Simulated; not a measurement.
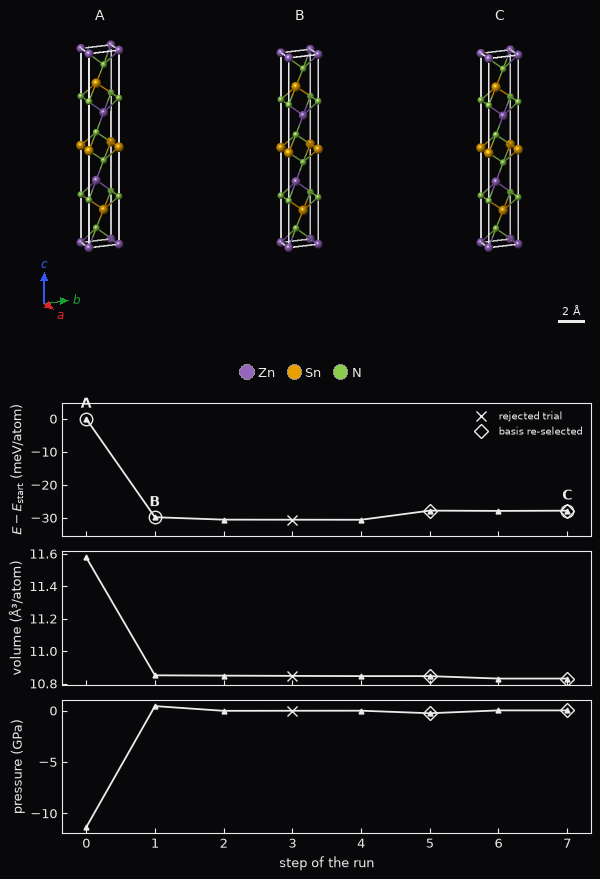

Frames of a relaxation of crystalline ZnSnN2 (a generated structure, set up in R-3m), marked on the history of the run. Style: ball-and-stick. Shown: the conventional cell (3 times the calculation's cell), slightly off an axis. Lengths and directions refer to the drawn axes.

All numbers below come from DFT, LDA, plane waves, PAW. (plane-wave cutoff 420 eV; k-point mesh 8 × 8 × 8; occupations fermi dirac; smearing width 0.02 eV; no spin polarisation; cell and atoms relaxed; force threshold 0.005 eV/Å)

**What happens along the run?**

Over 4 accepted moves (7 points after the start) the energy falls by 27.8 meV per atom. Largest force component: 0.072 eV/Å at the start, under 0.0001 eV/Å at the end. Pressure: −11.35 GPa at the start and 0.03 GPa at the end. The line search rejected the trial step at point 3 of the run, counted from 0. The SCF was repeated twice at an unchanged geometry on a basis and grid sized afresh for the cell, which shifted the energy by 2.8 meV per atom at most. The largest moves relative to the cell, 0.016 Å, are those of N atoms. Zn and Sn stay in place. The drawn cell changes as follows: a = b 3.203 → 3.138 Å (−2.0 %), c 15.637 → 15.241 Å (−2.5 %); the volume changes by −6.4 %. Near-neighbour distances that change, for instance: N–Zn 2.294 → 2.233 Å, N–Sn 2.232 → 2.192 Å. The space group stays R-3m (No. 166). Energy changes below include the shifts from bases selected anew. From step 0 to 1: volume −6.3 %, energy −29.8 meV per atom. From step 1 to 7: volume −0.2 %, energy +2.0 meV per atom.

```json
{"step": "0", "E − E(0), meV/atom": "0.00", "largest force component, eV/Å": "0.0724", "pressure, GPa": "-11.35", "volume, Å³/atom": "11.578", "note": ""}
{"step": "1", "E − E(0), meV/atom": "-29.78", "largest force component, eV/Å": "0.2112", "pressure, GPa": "0.45", "volume, Å³/atom": "10.851", "note": ""}
{"step": "2", "E − E(0), meV/atom": "-30.52", "largest force component, eV/Å": "0.0275", "pressure, GPa": "-0.01", "volume, Å³/atom": "10.849", "note": ""}
{"step": "3", "E − E(0), meV/atom": "-30.53", "largest force component, eV/Å": "0.0211", "pressure, GPa": "0.00", "volume, Å³/atom": "10.845", "note": "rejected"}
{"step": "4", "E − E(0), meV/atom": "-30.56", "largest force component, eV/Å": "0.0000", "pressure, GPa": "0.00", "volume, Å³/atom": "10.846", "note": ""}
{"step": "5", "E − E(0), meV/atom": "-27.79", "largest force component, eV/Å": "0.0009", "pressure, GPa": "-0.25", "volume, Å³/atom": "10.846", "note": "same geometry, new basis"}
{"step": "6", "E − E(0), meV/atom": "-27.88", "largest force component, eV/Å": "0.0000", "pressure, GPa": "0.03", "volume, Å³/atom": "10.831", "note": ""}
{"step": "7", "E − E(0), meV/atom": "-27.81", "largest force component, eV/Å": "0.0001", "pressure, GPa": "0.03", "volume, Å³/atom": "10.831", "note": "same geometry, new basis"}
```

The LDA relaxation behind this (4 atoms in its input) needed 13 s of wall time on 2 threads of Arm Neoverse V2, with a peak memory of 0.38 GiB. Launch command: `dft run input.yaml --threads 2 --pin off --max-ram 2211MiB --backend cpu --events-out ev --progress --plain --runs-dir out`. The host was shared, and the program was a development build.
